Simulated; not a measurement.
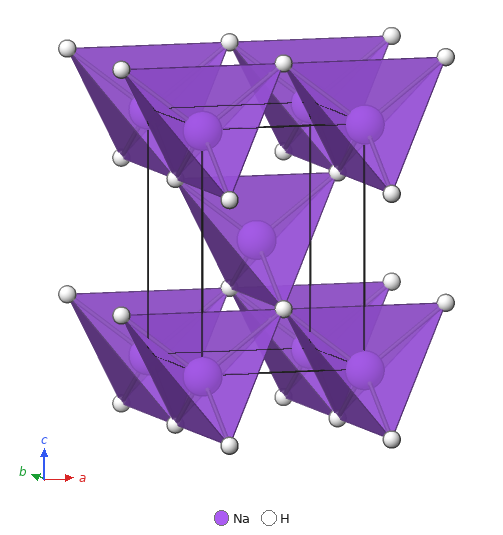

The figure gives a polyhedral picture of the atoms, viewed slightly off an axis. Thin lines show the conventional unit cell, with boundary atoms drawn in all their periodic places. Some neighbours outside the box are added.

NaH, space group Imm2 (No. 44), a = 3.567 Å, b = 3.778 Å, c = 5.194 Å, α = 90.00°, β = 90.00°, γ = 90.00°. It derives from a structure type filled with these elements by a generator (whether the compound takes this form wasn't checked). The cell was then strained or its atoms displaced on purpose. The program was used for an electronic-structure calculation on it.

This one geometry was computed with an electronic-structure code (DFT, plane waves, PAW) at three levels of theory: HSE06, PBE and r2SCAN. It was relaxed with r2SCAN and then strained.

How does the band gap change with the level of theory?

Answer. PBE: a gap of 3.47 eV, indirect; r2SCAN: a gap of 3.90 eV, indirect; HSE06: a gap of 4.48 eV, indirect.

Collect the results in a table.

Answer.
| level | cutoff (eV) | k-mesh of the run's cell | gap (eV) | pressure (GPa) |
| --- | --- | --- | --- | --- |
| HSE06 | 420 | 6×6×6 | 4.48 | 0.0 |
| PBE | 420 | 8×8×8 | 3.47 | 0.2 |
| r2SCAN | 500 | 8×8×8 | 3.90 | 0.0 |

Gaps are taken on the k-mesh or band path of each run.

Wall times with 2 atoms in the input: PBE single point, 0.87 s; r2SCAN single point, 2.2 s; HSE06 single point, 12 s. They ran on 4 threads (processor not recorded). Each time covers all that its run computed. The program was a development build.
